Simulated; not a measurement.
```
Ag
1.0
     5.45298    0.00000    0.00000
    -2.72649    4.72242    0.00000
     0.00000    0.00000   23.80000
Ag
3
Direct
  0.50000 0.00000 0.29412
  0.00000 0.50000 0.29412
  0.50000 0.50000 0.29412
```

A structure generated by program, which may or may not match a known phase; computed without spin polarisation.

The calculation used DFT PBE, scalar-relativistic, plane waves, PAW.

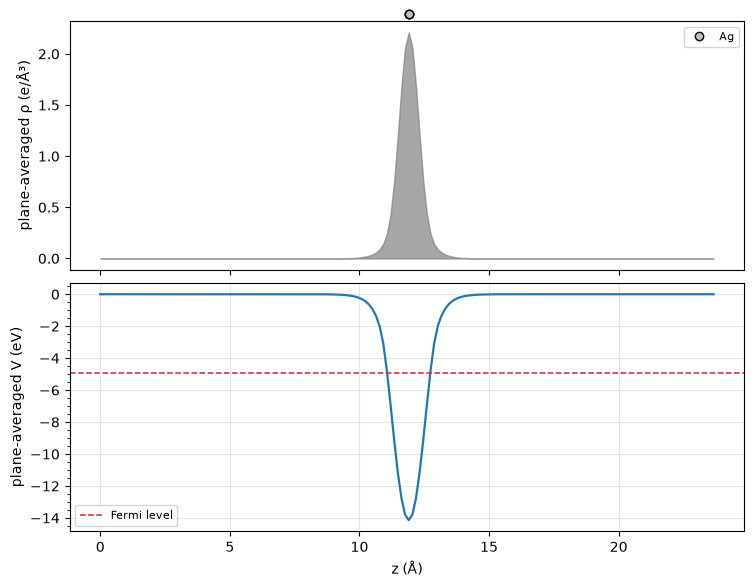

Ag. Plane average of the electrostatic potential (local pseudopotential plus Hartree) felt by an electron and of the valence electron density across the slab. Circles mark the heights of the atoms.

The density is the valence pseudo-density of a PAW calculation; it isn't the true density close to the nuclei.

> Read off the work function of this surface.

The potential is flat in the vacuum, 4.91 eV above the Fermi level; this is the work function, the same on both faces.

> How thick is the slab, and how wide the vacuum?

The outermost nuclei are 0.0 Å apart, in 1 atomic plane; the rest of the cell's height, 23.8 Å, is vacuum.

The PBE cell relaxation behind this (3 atoms in its input) took 2.2 min (wall time) on one thread of Arm Neoverse V1, with a peak memory of 0.82 GiB. Launch command: `dft run input.yaml --threads 1 --pin off --max-ram 2048MiB --backend cpu --events-out ev --progress --plain --runs-dir out`. The host was shared, so the time is rough. The program was a development build.
